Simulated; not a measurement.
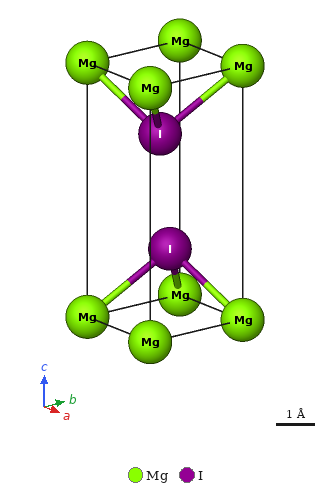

The structure (ball-and-stick view of the cell of the calculation, seen slightly off an axis). An atom can appear more than once, as a periodic image.

**Band-structure calculation, with input and output: MgI₂**

System: MgI₂ (P-3m1, 3 atoms in the cell).
Method: DFT, PBE, plane waves, PAW, no spin polarisation.

The structure was built on a prototype by a generator. The geometry comes from this level: r2scan-rvv10.

Input file:
```yaml
crystal:
  lattice:
    - [4.1572130451, 0.0, 0.0]
    - [-2.0786065226, 3.600252106, 0.0]
    - [0.0, 0.0, 6.8733252542]
  atoms:
    - { symbol: Mg, position: [0.0, 0.0, 0.0] }
    - { symbol: I, position: [0.3333333333, 0.6666666667, 0.2426220951] }
    - { symbol: I, position: [0.6666666667, 0.3333333333, 0.7573779049] }
kpoints:
  mp_grid: { grid: [12, 12, 4] }
  band_path:
    path:
      - [[0.0, 0.0, 0.0], [0.5, 5.604421937562e-17, 3.120391856404e-18], [0.3333333333333, 0.3333333333333, 2.080261237602e-18], [0.0, 0.0, 0.0], [1.104851367623e-34, -6.050611811179e-35, 0.5], [0.5, 5.575887276262e-17, 0.5], [0.3333333333333, 0.3333333333333, 0.5], [1.104851367623e-34, -6.050611811179e-35, 0.5]]
      - [[0.5, 5.575887276262e-17, 0.5], [0.5, 5.604421937562e-17, 3.120391856404e-18]]
      - [[0.3333333333333, 0.3333333333333, 0.5], [0.3333333333333, 0.3333333333333, 2.080261237602e-18]]
    npoints: 10
hamiltonian:
  xc: pbe
scf:
  occupations: { method: fermi_dirac, width: 0.02 }
  n_extra_bands: 4
output:
  forces: true
  stress: true
  eigenvalues: true
```

Hardware: 2 threads of Arm Neoverse V1, 24 GiB of memory available, shared host.

Launched with:
```bash
dft run input.yaml --threads 2 --pin off --max-ram 2211MiB --backend cpu --events-out ev --progress --plain --runs-dir out
```

The program's output:
```
scf.n_extra_bands = 4 over 22 filled bands (N_el = 44.0): the run solves 26 bands
Engine: dft, aarch64-unknown-linux-gnu
Pseudopotentials: kind: paw
Pseudopotential: Mg, paw, valence charge 10, recommended cutoff 420 eV (normal), Mg.paw
Pseudopotential: I, paw, valence charge 17, recommended cutoff 420 eV (normal), I.paw
Functional definition: PBE
  parameter kappa = 0.804
  parameter beta = 0.06672455060314922
  exchange = pbe_x(kappa = kappa, mu = beta*pi^2/3)
  correlation = pbe_c(beta = beta)
Crystal: 3 atoms, lattice volume = 102.873 Å³
Basis set: ecut = 420 eV, 1973 PW (Γ), exchange–correlation on 60×60×96 points (8 copies of the dense FFT grid, shifted against one another)
Bands: 26, of which v1, the nominal top of the filled ones, is band 22 counted from 1 (21 counted from 0)
Symmetry: 12 space group operations
Space group: P-3m1 (ITA 164), of the structure as read, at distance tolerance 4.7e-5 Å
k-points: 69 of 576
Non-local potential: Mg, projectors of the file, l = 0: 3, l = 1: 2, l = 2: 1
Non-local potential: I, projectors of the file, l = 0: 2, l = 1: 2, l = 2: 2, l = 3: 2
PAW form: soft (Blöchl's): semilocal exchange-correlation on the pseudo side does not see the compensation charge
PAW one-centre angular grid: Mg, 110 points (default); XC on 64 Gauss nodes
PAW one-centre angular grid: I, 590 points (default); XC on 64 Gauss nodes
Initial density: superposition of atomic densities (neutral atoms: chi_scale 0, normalization atom), corrected by the library's trained network
Initial wavefunctions: pseudopotential atomic-orbital guess
Functional: x = pbe(κ = 0.804, μ = 0.2195149727645171), c = pbe(β = 0.06672455060314922)
SCF iter   1: F=—  HF=-16952.782731 eV  |F-HF|=—  |Δ(HF+E_count)|=         —  Δρ=6.62e-4  dr2=2.68e-4  ethr=1.77e-3  ⟨swp⟩=7.9  Hψ=8866  notcnv=0
preconditioner: auto → Resta (q_TF=auto, 2.368 Å⁻¹)  ε∞=3.2  [insulator: Δε(μ)=3.517 eV  Ē_g=9.866 eV  σ=0.020 eV  W_gap=1.00  n_scr=22 (ndim 8)  ℏωp=14.6 eV  f_vac=0.094  D(μ)=0.00/eV (n_scr^D=0)  ε∞_Penn≈3.2]
SCF iter   2: F=—  HF=-16952.782123 eV  |F-HF|=—  |Δ(HF+E_count)|=   6.08e-4  Δρ=4.75e-4  dr2=4.07e-4  ethr=6.09e-7  ⟨swp⟩=3.0  Hψ=4455  notcnv=0
SCF iter   3: F=—  HF=-16952.782108 eV  |F-HF|=—  |Δ(HF+E_count)|=   1.51e-5  Δρ=2.76e-4  dr2=1.04e-4  ethr=6.09e-7  ⟨swp⟩=2.1  Hψ=2330  notcnv=0
SCF iter   4: F=—  HF=-16952.782165 eV  |F-HF|=—  |Δ(HF+E_count)|=   5.65e-5  Δρ=7.25e-5  dr2=8.57e-6  ethr=2.36e-7  ⟨swp⟩=3.0  Hψ=3601  notcnv=0
SCF iter   5: F=—  HF=-16952.782176 eV  |F-HF|=—  |Δ(HF+E_count)|=   1.11e-5  Δρ=3.49e-5  dr2=2.72e-6  ethr=1.95e-8  ⟨swp⟩=3.0  Hψ=3436  notcnv=0
SCF iter   6: F=—  HF=-16952.782176 eV  |F-HF|=—  |Δ(HF+E_count)|=   1.95e-7  Δρ=8.21e-6  dr2=1.25e-7  ethr=6.17e-9  ⟨swp⟩=3.0  Hψ=3404  notcnv=0
SCF iter   7: F=-16952.782176 eV  HF=-16952.782176 eV  |F-HF|=1.01e-9  |Δ(HF+E_count)|=   6.50e-8  Δρ=2.13e-6  dr2=9.54e-9  ethr=2.27e-10  ⟨swp⟩=6.9  Hψ=7429  notcnv=0
SCF 1 converged in 7 iterations: F = -16952.782176 eV  dr2 = 9.54e-9
  greatest PAW one-centre occupation: 1.000 electrons in one spin orbital (limit 2), on the Mg atom at site 0 (counted from 0), in its partial waves of l = 0
```

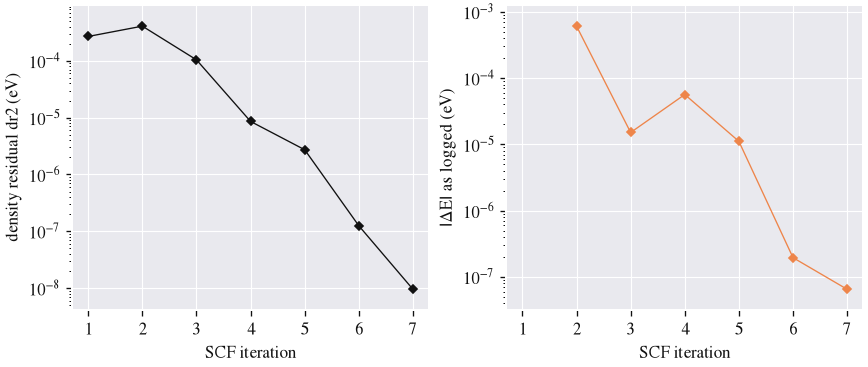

Convergence of the self-consistent field: density residual dr2 and size of the energy change against the SCF iteration. The residual falls almost steadily, with no more than small rises.

```
NSCF: frozen V_eff on 93 k-points
SCF converged after 7 iterations
Free energy (F): -16952.782176 eV
Harris-Foulkes:  -16952.782176 eV  (|F-HF|=1.01e-9)
Internal energy: -16952.782176 eV  (E = F + TS)
E sigma→0 (E₀):  -16952.782176 eV
Fermi energy:    6.636742 eV
--- Per-component energies (eV) ---
  E_band       = -1125.607450
  E_kinetic    = 453.992275
  E_local      = -5830.319902  (includes V_loc(G=0)·N_el)
  E_nonlocal   = -85.641141
  E_hartree    = 2747.470349
  E_xc         = -285.277353
  E_vxc        = -294.840107  (∫ρ·V_xc dr)
  E_paw        = -9926.277917  (= ΣΔE_a)
  E_vpaw       = -863.735288  (= ΣTr[D̂ρ^β])
  E_aug_tail   = -0.000014  (compensation charges beyond the density's cutoff)
  E_ewald      = -4026.728472
  E_smearing   = -0.000000  (= −TS)
  E_closure    = 0.000000  (closes the sum)
  Σ components = -16952.782176   (vs F -16952.782176, Δ=0.00e0)
--- Forces (eV/Å), atoms counted from 1 ---
  atom   1  Mg     0.00000000    -0.00000000     0.00000000
  atom   2  I     -0.00000000    -0.00000000     0.01112929
  atom   3  I      0.00000000     0.00000000    -0.01112929
  max |Σ_I F_I| component: 4.63e-18 eV/Å
--- Stress (GPa, compression-positive) ---
        1.051992      -0.000000      -0.000000
       -0.000000       1.051992      -0.000000
       -0.000000      -0.000000       1.276433
  P = ⅓ Tr σ = 1.1268 GPa (11.268 kbar)
--- Band table (eV; the first three rows and the last of 69) ---
  k-point 0: bands = ["-70.3586", "-38.7691", "-38.7691", "-38.7689", "-38.7689", "-38.7570", "-38.7570", "-38.7566", "-38.7566", "-38.7514", "-38.7511", "-37.1114", "-37.1114", "-37.1114", "-7.1884", "-6.4808", "1.3502", "4.4210", "4.4210", "4.8011", "4.8011", "4.8830", "8.5759", "9.6576", "11.5934", "11.5934"]
  k-point 1: bands = ["-70.3586", "-38.7692", "-38.7692", "-38.7689", "-38.7689", "-38.7570", "-38.7570", "-38.7566", "-38.7566", "-38.7513", "-38.7512", "-37.1114", "-37.1114", "-37.1114", "-7.1251", "-6.5671", "1.6697", "4.2211", "4.4617", "4.4617", "4.7586", "4.7586", "9.0869", "9.7073", "11.4946", "11.4946"]
  k-point 2: bands = ["-70.3586", "-38.7692", "-38.7692", "-38.7689", "-38.7689", "-38.7569", "-38.7569", "-38.7567", "-38.7567", "-38.7513", "-38.7512", "-37.1114", "-37.1114", "-37.1114", "-7.0346", "-6.6802", "2.1860", "3.4409", "4.5203", "4.5203", "4.6981", "4.6981", "9.5323", "9.7417", "11.4113", "11.4113"]
  k-point 68: bands = ["-70.3586", "-38.7686", "-38.7685", "-38.7684", "-38.7684", "-38.7571", "-38.7571", "-38.7571", "-38.7568", "-38.7507", "-38.7507", "-37.1122", "-37.1122", "-37.1109", "-6.3086", "-6.3086", "1.7222", "2.1213", "2.1213", "2.6748", "4.3326", "4.3326", "9.6904", "10.6629", "10.6629", "12.2457"]
```

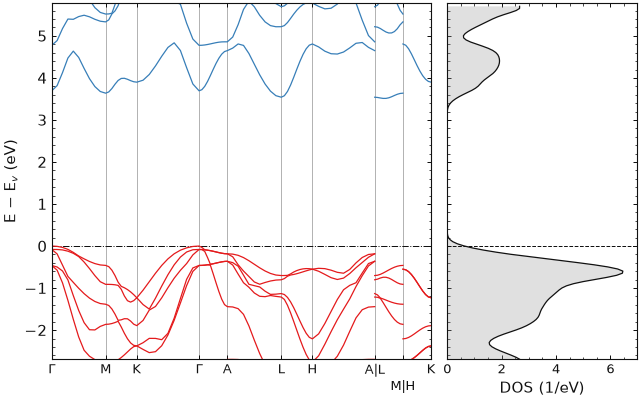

Band structure along Γ–M–K–Γ–A–L–H–A|L–M|H–K and density of states (the curve is built from the levels of the k mesh with Gaussians 0.3 eV wide, which also blur the band edges), with energies from the valence-band top. There is a gap of 3.51 eV on this path, indirect, from Γ to between L and M.

Results in brief:

```csv
quantity,value
outcome,converged
space group (tolerance 0.01 Å),P-3m1 (164)
electrons treated,44
free energy,−16952.7822 eV
Fermi energy,6.637 eV
gap on the k-point mesh,3.53 eV
pressure,1.13 GPa
largest force (length of the vector),0.011 eV/Å
wall time,9 s (CPU time 18 s)
peak memory,0.43 GiB
```

Notes:

Spin-orbit coupling is left out, which matters for I.
